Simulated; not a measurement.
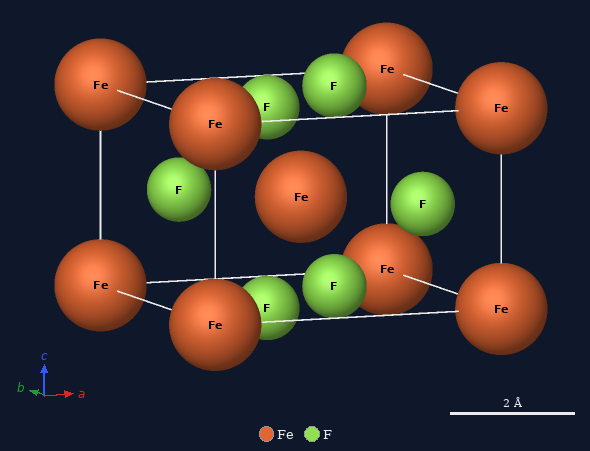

Crystal structure, spheres-only style, seen slightly off an axis. The simulation cell is drawn as a box.

```xyz
6
Lattice="4.9809 0.0000 0.0000 0.0000 4.9809 0.0000 0.0000 0.0000 3.2742" Properties=species:S:1:pos:R:3 pbc="T T T"
Fe    0.0000    0.0000    0.0000
Fe    2.4905    2.4905    1.6371
F     1.5142    1.5142    0.0000
F     3.4667    3.4667    0.0000
F     4.0047    0.9763    1.6371
F     0.9763    4.0047    1.6371
```

Run with DFT, PAW plane waves, PBE+U and these settings: a kinetic-energy cutoff of 420 eV, k-points on a 5×5×7 grid, Fermi-Dirac smearing of 0.1 eV, U_eff = 5.54 eV on Fe d, collinear spins. The state is antiferromagnetic.

How are the electrons shared out in a Bader analysis?

Answer. Fe +1.59 e; F -0.80 e. The transfer is large, as in an ionic solid.

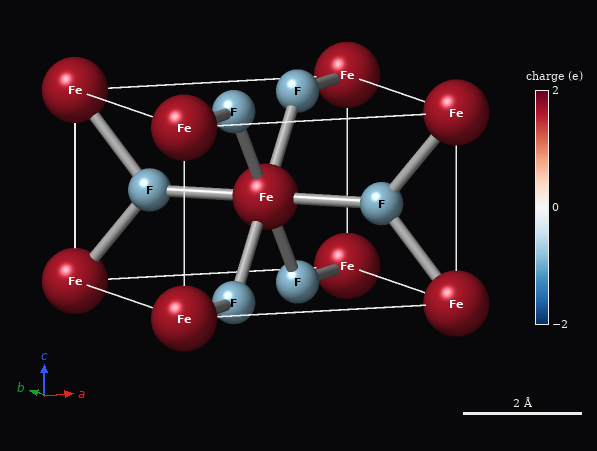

The atoms coloured by those charges.

The model is a generated cell, made by putting these elements into a known structure type (the compound may or may not exist in this form); its atoms and cell weren't optimised. It was run through an electronic-structure code as a DFT input.

Timing: the run behind this (6 atoms in its input) took 83 s on one thread (processor not recorded). The program was a development build.
